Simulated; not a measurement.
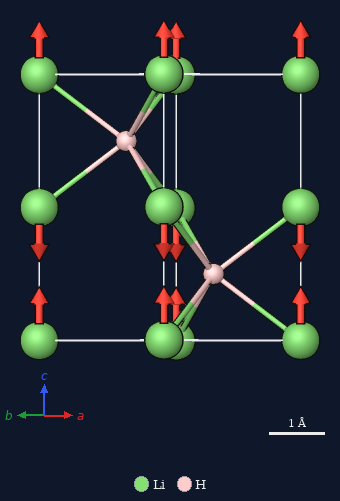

One vibrational mode of crystalline LiH (a generated structure) at the zone centre. The red arrows give the relative displacements of the atoms. Style: ball-and-stick. Shown: the cell of the calculation, from a free direction.

Method: DFT PBE, scalar-relativistic, plane waves, PAW. Set-up: plane-wave cutoff 420 eV; k-point mesh 12 × 12 × 6; occupations fixed; no spin polarisation.

Frequencies are those without the non-analytic (LO–TO) term.

**Give the symmetry, activity and frequency of this mode.**

This is the B₂u mode at 595 cm⁻¹, optical level 2 of 6, counted from below, silent by symmetry (neither infrared- nor Raman-active). The H atoms stay at rest; all motion is along c; atoms of one kind move against one another, with no net shift of their sublattice.

Time and hardware: the PBE phonon run behind this needed 83 s on one thread of Intel Xeon 6975P-C (Granite Rapids), with a peak memory of 0.66 GiB. The host was shared with other jobs. The program was a development build.
